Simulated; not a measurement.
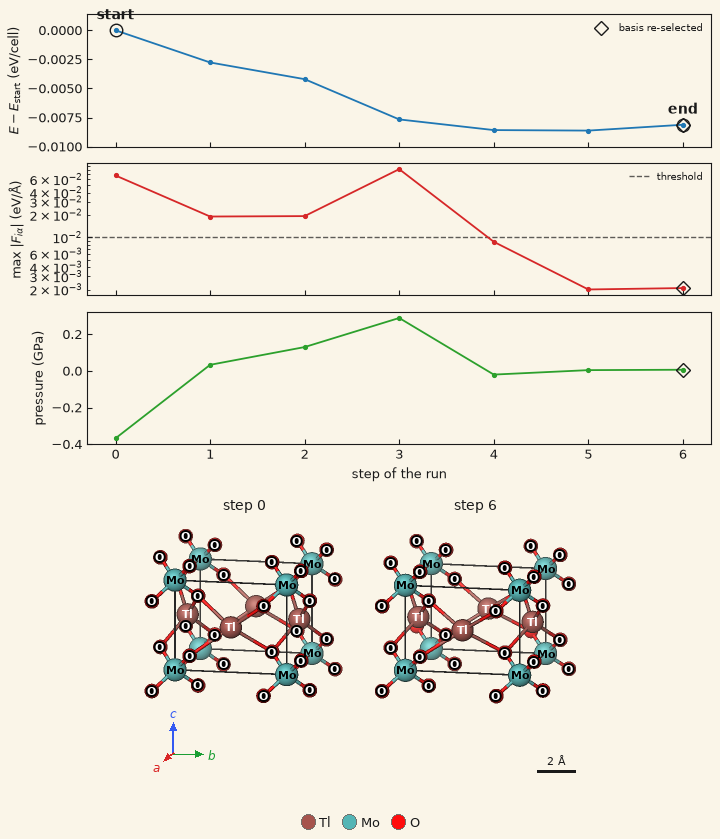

First and last geometry of a relaxation of a crystal of Tl2MoO4 (built on the Cu2HgI4-111 type type), with the history of the run. A ball-and-stick model of the cell of the calculation, seen slightly off an axis.

The calculation used DFT, r2SCAN+rVV10, plane waves, PAW.

Input file:
```yaml
crystal:
  lattice:
    - [6.1207541348, 0.0, 0.0]
    - [0.0, 6.1207541348, 0.0]
    - [0.0, 0.0, 4.880530486]
  atoms:
    - { symbol: Tl, position: [0.0, 0.5, 0.5] }
    - { symbol: Tl, position: [0.5, 0.0, 0.5] }
    - { symbol: Mo, position: [0.0, 0.0, 0.0] }
    - { symbol: O, position: [0.1690089144, 0.1690089144, 0.2058743504] }
    - { symbol: O, position: [0.8309910856, 0.8309910856, 0.2058743504] }
    - { symbol: O, position: [0.1690089144, 0.8309910856, 0.7941256496] }
    - { symbol: O, position: [0.8309910856, 0.1690089144, 0.7941256496] }
kpoints:
  mp_grid: { grid: [4, 4, 6] }
hamiltonian:
  xc: r2scan
  dispersion: rvv10
scf:
  occupations: { method: fermi_dirac, width: 0.03 }
relax:
  f_tol: 0.01
  cell: {}
  max_steps: 120
output:
  write_density: true
  write_potential: true
  elf: true
  volumetric_format: npy
```

Run as
```bash
dft run input.yaml --threads 4 --pin off --max-ram 4608MiB --backend cpu --events-out ev --progress --plain --runs-dir out
```

Q: Did the run converge, and what did it change?

A: It converged. After 5 accepted moves (6 points after the start) the energy has fallen by 8.1 meV per cell of the calculation. Largest force component: 0.068 eV/Å at the start, 0.0021 eV/Å at the end. The pressure goes from −0.37 to 0.01 GPa. At 1 point the geometry stayed and the basis and grid were re-selected for the new cell (energy shift of 0.5 meV per cell of the calculation at most each time). The largest moves relative to the cell, 0.040 Å, are those of O4, O5, O6 and O7. O5 goes along [1 1 3]. Tl and Mo stay in place. The volume changes by −0.9 %, with a = b 6.121 → 6.260 Å (+2.3 %), c 4.881 → 4.624 Å (−5.3 %). Some distances before and after: Tl1–O4 2.690 → 2.684 Å. The space group stays P-42m (No. 111). Cost: 82 s on 4 threads of Arm Neoverse V1, with other jobs on the host, peak memory 1 GiB.
